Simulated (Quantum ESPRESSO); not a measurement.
# RuAl(110): a series in the number of layers, part 3 of 7

Aim: how the results for RuAl(110) change with the number of layers.

Quantum ESPRESSO 7.5; plane-wave DFT, PBE, GBRV ultrasoft pseudopotentials.

So far. Step 2 (Variable-cell relaxation of the reference):  The last row is no step: it is a fresh SCF in the final cell with a new plane-wave basis, -0 meV from the row before.

The structure was built from a prototype and need not be the compound's stable phase.

## Step 4: Relaxation with pw.x, 3 layers

What the set-up leaves free in this member is relaxed.

System of this step: RuAl(110), 3 layers. The cell holds 6 atoms: 3 Ru and 3 Al. Its edges and angles: a = 3.004 Å, b = 4.247 Å, c = 20.316 Å, α = 90.0°, β = 90.0°, γ = 90.0°. It derives from RuAl. Vacuum lies along c.

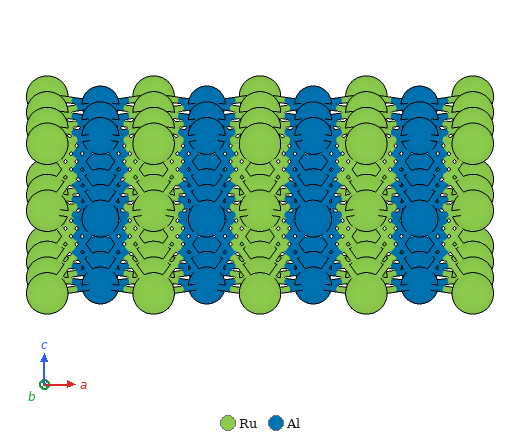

The cell of this step (ruthenium green, aluminium blue). 4×3×1 cells are drawn. Some periodic images of atoms are drawn too.

m0.relax.in

```
&control
  prefix = 'm0.relax'
  outdir = './out'
  pseudo_dir = './pseudo'
  nstep = 40
  forc_conv_thr = 0.001
  calculation = 'relax'
/
&system
  ibrav = 0
  nat = 6
  ntyp = 2
  ecutwfc = 40
  ecutrho = 200
  occupations = 'smearing'
  smearing = 'mv'
  degauss = 0.02
/
&electrons
  conv_thr = 1e-08
  mixing_beta = 0.4
  electron_maxstep = 120
  mixing_mode = 'local-TF'
/
&ions
/
ATOMIC_SPECIES
  Ru  101.0700  ru_pbe_v1.2.uspp.F.UPF
  Al  26.9815  al_pbe_v1.uspp.F.UPF
CELL_PARAMETERS angstrom
  3.00399312500000 0.00000000000000 0.00000000000000
  0.00000000000000 4.24681442200000 0.00000000000000
  0.00000000000000 0.00000000000000 20.31611891022490
ATOMIC_POSITIONS crystal
  Ru  0.000000000000 0.000000000000 0.395481650783
  Al  0.500000000000 0.500000000000 0.395481650783
  Ru  0.000000000000 0.500000000000 0.500000000000
  Al  0.500000000000 0.000000000000 0.500000000000
  Ru  0.000000000000 0.000000000000 0.604518349217
  Al  0.500000000000 0.500000000000 0.604518349217
K_POINTS automatic
  12 8 1 0 0 0
```

Started as:

```sh
$ OMP_NUM_THREADS=1 mpirun -n 8 pw.x -nk 4 -in m0.relax.in > m0.relax.out
```

Output:

```text
[banner, memory and clock lines left out]
Program PWSCF v.7.5 starts

          URL

     Message from routine setup:
     using ibrav=0 with symmetry is DISCOURAGED, use correct ibrav instead

     bravais-lattice index     =            0
     lattice parameter (alat)  =       5.6767  a.u.
     unit-cell volume          =    1749.0393 (a.u.)^3
     number of atoms/cell      =            6
     number of atomic types    =            2
     number of electrons       =        57.00
     number of Kohn-Sham states=           35
     kinetic-energy cutoff     =      40.0000  Ry
     charge density cutoff     =     200.0000  Ry
     scf convergence threshold =      1.0E-08
     mixing beta               =       0.4000
     number of iterations used =            8  local-TF  mixing
     energy convergence thresh.=      1.0E-04
     force convergence thresh. =      1.0E-03
     Exchange-correlation= SLA  PW   PBE  PBE
                           (   1   4   3   4   0   0   0)
     nstep                     =           40

     celldm(1)=   5.676724  celldm(2)=   0.000000  celldm(3)=   0.000000
     celldm(4)=   0.000000  celldm(5)=   0.000000  celldm(6)=   0.000000

     crystal axes: (cart. coord. in units of alat)
               a(1) = (   1.000000   0.000000   0.000000 )
               a(2) = (   0.000000   1.413723   0.000000 )
               a(3) = (   0.000000   0.000000   6.763038 )

     reciprocal axes: (cart. coord. in units 2 pi/alat)
               b(1) = (  1.000000  0.000000  0.000000 )
               b(2) = (  0.000000  0.707352  0.000000 )
               b(3) = (  0.000000  0.000000  0.147863 )

     PseudoPot. # 1 for Ru read from file:
     ./pseudo/ru_pbe_v1.2.uspp.F.UPF
     Pseudo is Ultrasoft + core correction, Zval = 16.0
     Generated by new atomic code, or converted to UPF format
     Using radial grid of  967 points,  6 beta functions with:
                l(1) =   0
                l(2) =   0
                l(3) =   1
                l(4) =   1
                l(5) =   2
                l(6) =   2
     Q(r) pseudized with  8 coefficients,  rinner =    1.300   1.300   1.300
                                                       1.300   1.300

     PseudoPot. # 2 for Al read from file:
     ./pseudo/al_pbe_v1.uspp.F.UPF
     Pseudo is Ultrasoft + core correction, Zval =  3.0
     Generated by new atomic code, or converted to UPF format
     Using radial grid of  893 points,  3 beta functions with:
                l(1) =   0
                l(2) =   1
                l(3) =   2
     Q(r) pseudized with  8 coefficients,  rinner =    0.900   0.900   0.900
                                                       0.900   0.900

     atomic species   valence    mass     pseudopotential
     Ru               16.00   101.07000     Ru( 1.00)
     Al                3.00    26.98150     Al( 1.00)

      8 Sym. Ops., with inversion, found

   Cartesian axes

     site n.     atom                  positions (alat units)
         1        Ru     tau(   1) = (   0.0000000   0.0000000   2.6746573  )
         2        Al     tau(   2) = (   0.5000000   0.7068615   2.6746573  )
         3        Ru     tau(   3) = (   0.0000000   0.7068615   3.3815189  )
         4        Al     tau(   4) = (   0.5000000   0.0000000   3.3815189  )
         5        Ru     tau(   5) = (   0.0000000   0.0000000   4.0883804  )
         6        Al     tau(   6) = (   0.5000000   0.7068615   4.0883804  )

     number of k points=    35  Marzari-Vanderbilt smearing, width (Ry)=  0.0200
                       cart. coord. in units 2pi/alat
        k(    1) = (   0.0000000   0.0000000   0.0000000), wk =   0.0208333
        k(    2) = (   0.0000000   0.0884190   0.0000000), wk =   0.0416667
        k(    3) = (   0.0000000   0.1768380   0.0000000), wk =   0.0416667
        k(    4) = (   0.0000000   0.2652570   0.0000000), wk =   0.0416667
        k(    5) = (   0.0000000  -0.3536761   0.0000000), wk =   0.0208333
        k(    6) = (   0.0833333   0.0000000   0.0000000), wk =   0.0416667
        k(    7) = (   0.0833333   0.0884190   0.0000000), wk =   0.0833333
        k(    8) = (   0.0833333   0.1768380   0.0000000), wk =   0.0833333
        k(    9) = (   0.0833333   0.2652570   0.0000000), wk =   0.0833333
        k(   10) = (   0.0833333  -0.3536761   0.0000000), wk =   0.0416667
        k(   11) = (   0.1666667   0.0000000   0.0000000), wk =   0.0416667
        k(   12) = (   0.1666667   0.0884190   0.0000000), wk =   0.0833333
        k(   13) = (   0.1666667   0.1768380   0.0000000), wk =   0.0833333
        k(   14) = (   0.1666667   0.2652570   0.0000000), wk =   0.0833333
        k(   15) = (   0.1666667  -0.3536761   0.0000000), wk =   0.0416667
        k(   16) = (   0.2500000   0.0000000   0.0000000), wk =   0.0416667
        k(   17) = (   0.2500000   0.0884190   0.0000000), wk =   0.0833333
        k(   18) = (   0.2500000   0.1768380   0.0000000), wk =   0.0833333
        k(   19) = (   0.2500000   0.2652570   0.0000000), wk =   0.0833333
        k(   20) = (   0.2500000  -0.3536761   0.0000000), wk =   0.0416667
        k(   21) = (   0.3333333   0.0000000   0.0000000), wk =   0.0416667
        k(   22) = (   0.3333333   0.0884190   0.0000000), wk =   0.0833333
        k(   23) = (   0.3333333   0.1768380   0.0000000), wk =   0.0833333
        k(   24) = (   0.3333333   0.2652570   0.0000000), wk =   0.0833333
        k(   25) = (   0.3333333  -0.3536761   0.0000000), wk =   0.0416667
        k(   26) = (   0.4166667   0.0000000   0.0000000), wk =   0.0416667
        k(   27) = (   0.4166667   0.0884190   0.0000000), wk =   0.0833333
        k(   28) = (   0.4166667   0.1768380   0.0000000), wk =   0.0833333
        k(   29) = (   0.4166667   0.2652570   0.0000000), wk =   0.0833333
        k(   30) = (   0.4166667  -0.3536761   0.0000000), wk =   0.0416667
        k(   31) = (  -0.5000000   0.0000000   0.0000000), wk =   0.0208333
        k(   32) = (  -0.5000000   0.0884190   0.0000000), wk =   0.0416667
        k(   33) = (  -0.5000000   0.1768380   0.0000000), wk =   0.0416667
        k(   34) = (  -0.5000000   0.2652570   0.0000000), wk =   0.0416667
        k(   35) = (  -0.5000000  -0.3536761   0.0000000), wk =   0.0208333

     Dense  grid:    83477 G-vectors     FFT dimensions: (  25,  40, 180)

     Smooth grid:    59797 G-vectors     FFT dimensions: (  24,  36, 160)

     Initial potential from superposition of free atoms

     starting charge      53.9926, renormalised to      57.0000

     negative rho (up, down):  2.354E-01 0.000E+00
     Starting wfcs are   51 randomized atomic wfcs

[...]
Al               0.5000000000        0.0000000000        0.5000000000
Ru               0.0000000000        0.0000000000        0.6026308112
Al               0.5000000000        0.5000000000        0.6035594565

     XML data file
     NEW-OLD atomic charge density approx. for the potential

     negative rho (up, down):  2.305E-01 0.000E+00

     per-process dynamical memory:    96.7 Mb

     Self-consistent Calculation

     iteration #  1     ecut=    40.00 Ry     beta= 0.40
     Davidson diagonalization with overlap
     ethr =  1.00E-06,  avg # of iterations =  5.0

     negative rho (up, down):  2.305E-01 0.000E+00

     total energy              =    -602.91711563 Ry
     estimated scf accuracy    <       0.00035260 Ry

     iteration #  2     ecut=    40.00 Ry     beta= 0.40
     Davidson diagonalization with overlap
     ethr =  6.19E-07,  avg # of iterations =  1.1

     negative rho (up, down):  2.305E-01 0.000E+00

     total energy              =    -602.91712020 Ry
     estimated scf accuracy    <       0.00007220 Ry

     iteration #  3     ecut=    40.00 Ry     beta= 0.40
     Davidson diagonalization with overlap
     ethr =  1.27E-07,  avg # of iterations =  1.1

     negative rho (up, down):  2.305E-01 0.000E+00

     total energy              =    -602.91711423 Ry
     estimated scf accuracy    <       0.00003326 Ry

     iteration #  4     ecut=    40.00 Ry     beta= 0.40
     Davidson diagonalization with overlap
     ethr =  5.83E-08,  avg # of iterations =  2.0

     negative rho (up, down):  2.305E-01 0.000E+00

     total energy              =    -602.91711807 Ry
     estimated scf accuracy    <       0.00000119 Ry

     iteration #  5     ecut=    40.00 Ry     beta= 0.40
     Davidson diagonalization with overlap
     ethr =  2.09E-09,  avg # of iterations =  1.9

     negative rho (up, down):  2.305E-01 0.000E+00

     total energy              =    -602.91711790 Ry
     estimated scf accuracy    <       0.00000069 Ry

     iteration #  6     ecut=    40.00 Ry     beta= 0.40
     Davidson diagonalization with overlap
     ethr =  1.21E-09,  avg # of iterations =  2.0

     negative rho (up, down):  2.305E-01 0.000E+00

     total energy              =    -602.91711804 Ry
     estimated scf accuracy    <       0.00000022 Ry

     iteration #  7     ecut=    40.00 Ry     beta= 0.40
     Davidson diagonalization with overlap
     ethr =  3.80E-10,  avg # of iterations =  1.8

     negative rho (up, down):  2.305E-01 0.000E+00

     total energy              =    -602.91711814 Ry
     estimated scf accuracy    <       0.00000011 Ry

     iteration #  8     ecut=    40.00 Ry     beta= 0.40
     Davidson diagonalization with overlap
     ethr =  1.94E-10,  avg # of iterations =  2.0

     negative rho (up, down):  2.305E-01 0.000E+00

     total energy              =    -602.91711815 Ry
     estimated scf accuracy    <       0.00000001 Ry

     iteration #  9     ecut=    40.00 Ry     beta= 0.40
     Davidson diagonalization with overlap
     ethr =  2.56E-11,  avg # of iterations =  2.2

     negative rho (up, down):  2.305E-01 0.000E+00

     total energy              =    -602.91711815 Ry
     estimated scf accuracy    <          7.3E-09 Ry

     iteration # 10     ecut=    40.00 Ry     beta= 0.40
     Davidson diagonalization with overlap
     ethr =  1.28E-11,  avg # of iterations =  1.3

     negative rho (up, down):  2.305E-01 0.000E+00

     total energy              =    -602.91711814 Ry
     estimated scf accuracy    <          6.9E-10 Ry

     iteration # 11     ecut=    40.00 Ry     beta= 0.40
     Davidson diagonalization with overlap
     ethr =  1.22E-12,  avg # of iterations =  2.1

     negative rho (up, down):  2.305E-01 0.000E+00

     total energy              =    -602.91711814 Ry
     estimated scf accuracy    <          2.7E-10 Ry

     iteration # 12     ecut=    40.00 Ry     beta= 0.40
     Davidson diagonalization with overlap
     ethr =  4.82E-13,  avg # of iterations =  1.3

     negative rho (up, down):  2.305E-01 0.000E+00

     End of self-consistent calculation

          k = 0.0000 0.0000 0.0000 (  7411 PWs)   bands (ev):

   -70.0569 -69.8681 -69.8674 -40.1515 -40.1193 -39.9820 -39.9153 -39.8912
   -39.8670 -39.8500 -39.8280 -39.8269  -7.0619  -5.1801  -3.9689  -1.6272
    -1.3694  -1.0775  -1.0654  -0.4233   0.5739   0.7610   0.8569   0.8716
     1.2940   1.5106   1.5589   1.7061   1.8081   1.9111   2.0276   2.2071
     4.8993   6.0899   6.4104

          k = 0.0000 0.0884 0.0000 (  7450 PWs)   bands (ev):

   -70.0568 -69.8681 -69.8675 -40.1538 -40.1202 -39.9818 -39.9119 -39.8967
   -39.8611 -39.8521 -39.8279 -39.8270  -6.9172  -5.0405  -3.8707  -1.7982
    -1.5035  -1.2075  -0.9922  -0.3599   0.4943   0.7509   0.8014   0.8108
     1.0238   1.5180   1.5417   1.5982   1.9673   2.0448   2.0876   2.1021
     4.4794   6.0532   6.2676

          k = 0.0000 0.1768 0.0000 (  7502 PWs)   bands (ev):

   -70.0565 -69.8681 -69.8678 -40.1594 -40.1224 -39.9814 -39.9050 -39.9033
   -39.8578 -39.8518 -39.8279 -39.8274  -6.4938  -4.6341  -3.7170  -2.2853
    -1.8491  -1.2037  -0.8728  -0.4225   0.1676   0.6366   0.6831   0.6875
     0.8063   1.2057   1.4140   1.6187   2.0683   2.0901   2.1570   2.3035
     4.2200   5.1787   6.5545

          k = 0.0000 0.2653 0.0000 (  7510 PWs)   bands (ev):

   -70.0562 -69.8681 -69.8680 -40.1646 -40.1248 -39.9809 -39.9106 -39.8929
   -39.8657 -39.8451 -39.8278 -39.8277  -5.8270  -4.1060  -4.0022  -2.4406
    -2.2833  -1.1764  -0.7369  -0.6522  -0.1984   0.4788   0.5797   0.5852
     0.6399   0.7010   1.3120   1.7069   2.0642   2.1968   2.3757   2.4067
     4.5780   4.6359   6.2034

          k = 0.0000-0.3537 0.0000 (  7528 PWs)   bands (ev):

   -70.0561 -69.8681 -69.8681 -40.1667 -40.1257 -39.9807 -39.9125 -39.8864
   -39.8712 -39.8427 -39.8279 -39.8278  -5.0869  -4.8589  -3.2939  -3.1478
    -1.9586  -1.3205  -0.7786  -0.6096  -0.4112   0.4210   0.4670   0.5401
     0.5470   0.5657   1.2709   1.7511   2.0513   2.2373   2.4148   2.5425
     4.4573   5.1845   5.3841

          k = 0.0833 0.0000 0.0000 (  7433 PWs)   bands (ev):

   -70.0559 -69.8672 -69.8665 -40.1501 -40.1178 -39.9952 -39.9140 -39.8900
   -39.8657 -39.8487 -39.8406 -39.8394  -6.9361  -5.0751  -3.8895  -1.5260
    -1.3359  -0.9859  -0.9500  -0.5865   0.2861   0.6784   0.7090   0.7638
     1.0920   1.5270   1.5769   1.6893   1.7725   2.0582   2.0899   2.7266
     5.1698   6.1931   6.5304

          k = 0.0833 0.0884 0.0000 (  7449 PWs)   bands (ev):

   -70.0558 -69.8672 -69.8666 -40.1524 -40.1187 -39.9950 -39.9107 -39.8955
   -39.8598 -39.8508 -39.8405 -39.8396  -6.7931  -4.9382  -3.7969  -1.6800
    -1.4567  -1.1567  -0.9228  -0.3960   0.2354   0.3416   0.7702   0.8763
     1.0354   1.3595   1.6115   1.6165   1.8316   1.8995   2.4923   2.4950
     4.6606   6.2046   6.4021

          k = 0.0833 0.1768 0.0000 (  7478 PWs)   bands (ev):

   -70.0555 -69.8671 -69.8668 -40.1579 -40.1210 -39.9945 -39.9038 -39.9021
   -39.8565 -39.8505 -39.8404 -39.8399  -6.3753  -4.5407  -3.6626  -2.1584
    -1.7950  -1.1394  -0.8062  -0.3507   0.0824   0.1384   0.4538   0.8984
     0.9958   1.1075   1.4747   1.5380   1.8619   1.9443   2.3846   2.6712
     4.3216   5.2958   6.6586

          k = 0.0833 0.2653 0.0000 (  7508 PWs)   bands (ev):

   -70.0553 -69.8671 -69.8671 -40.1631 -40.1233 -39.9940 -39.9094 -39.8917
   -39.8644 -39.8438 -39.8404 -39.8403  -5.7184  -4.0461  -3.9266  -2.3789
    -2.1577  -1.0720  -0.6689  -0.5917  -0.1852   0.1881   0.3755   0.6376
     0.7388   0.8014   1.3017   1.4836   1.9051   1.9983   2.5747   2.6554
     4.6828   4.7150   6.3778

          k = 0.0833-0.3537 0.0000 (  7532 PWs)   bands (ev):

   -70.0551 -69.8672 -69.8671 -40.1652 -40.1242 -39.9937 -39.9113 -39.8853
   -39.8698 -39.8414 -39.8405 -39.8403  -4.9800  -4.7888  -3.2956  -3.0121
    -1.8487  -1.1921  -0.7277  -0.5306  -0.3926   0.3495   0.3979   0.5104
     0.5146   0.5810   1.2173   1.4947   1.9097   2.0466   2.5450   2.8132
     4.4652   5.3086   5.5981

          k = 0.1667 0.0000 0.0000 (  7453 PWs)   bands (ev
[key lines of the parts left out:]
the Fermi energy is     1.8712 ev
convergence has been achieved in  13 iterations
```

It took 2.6 min on 8 MPI ranks of Arm Neoverse V2, shared host; peak memory 0.95 GiB; 21 min of CPU time.

The steps of the relaxation:

```tsv
step	energy less that of the first step (eV)	largest force (eV/Å)
1	0.0000	0.2781
2	-0.0035	0.2355
3	-0.0067	0.1896
4	-0.0104	0.1181
5	-0.0130	0.0373
6	-0.0131	0.0257
7	-0.0132	0.0193
```

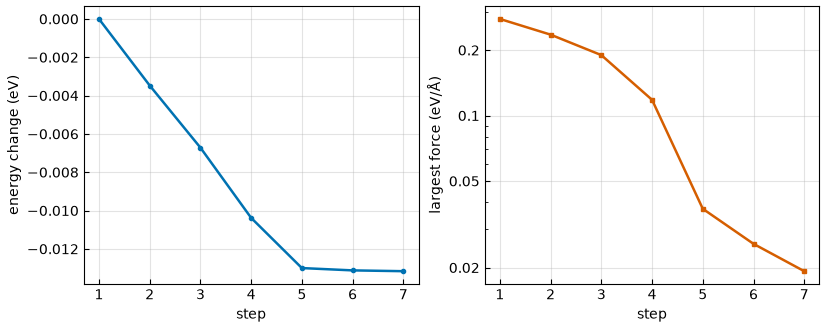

Energy and largest force along the relaxation.

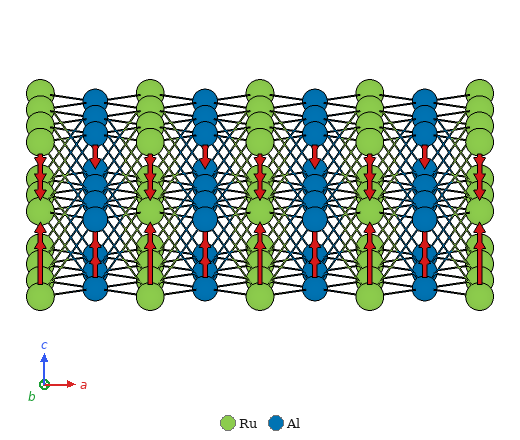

Displacements in the relaxation, exaggerated; the longest in the cell stands for 0.04 Å. 4×3×1 cells are drawn. Some periodic images of atoms are drawn too.

The atoms that moved most (Å):

```tsv
atom	dx	dy	dz	length
Ru1	0.000	0.000	0.039	0.039
Ru5	0.000	0.000	-0.039	0.039
Al6	0.000	0.000	-0.021	0.021
Al2	0.000	0.000	0.021	0.021
```

The relaxation lowers the energy by 2 meV an atom.

This step gave:

- free energy: -8203.1053 eV
- Fermi energy: 1.871 eV

(Part 3 of 7 ends here.)

[Logs are printed without paths, hosts, clocks, repeated set-up lines and the standing remarks that a program may print on its own settings, such as how far it seeks lower states.]

[Hosts, paths, dates, database ids (printed as entryN), source tags and the programs' standing remarks are cut or masked in the printed files.]

[Maps of the electrostatic potential energy from the unnamed code leave out the sawtooth potential of an applied field or a dipole correction, so their vacuum need not be flat; planar profiles and work functions include it.]
